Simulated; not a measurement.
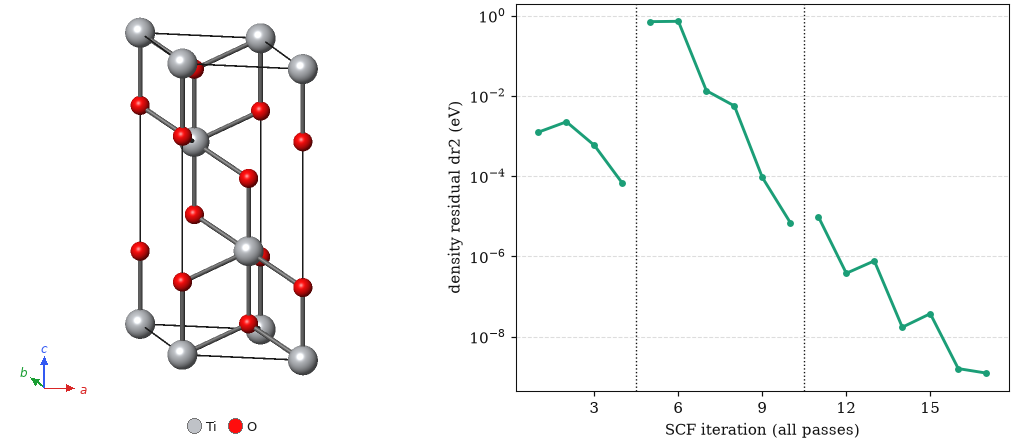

Beside the plot: the structure in its conventional cell.

The plot shows the SCF iterations of a calculation: density residual dr2. The run starts with a semilocal functional; after that each stretch between dotted lines is one SCF of the hybrid functional between two exact rebuilds of the exchange operator by the outer loop. The starting density is a sum of atomic densities corrected by a trained network. The program stopped passes 1 and 2 early, since the exchange operator was about to change.

The run: TiO2 (R-3m, 3 atoms in the cell; shear_111 strain +1.0%), by DFT, HSE06, plane waves, PAW; cutoff 420 eV, 6×6×6 k-mesh, fixed occupations.

Did the calculation converge?

Answer. The run converged; it took 17 iterations in all. There are 3 passes, of 4, 6 and 7 iterations. In pass 3, the residual falls unevenly and jumps up by a factor of two or more twice on the way down.

Time and hardware: the HSE06 single point behind this (3 atoms in its input) took 23 s of wall time on 4 threads (processor not recorded). The program was a development build.
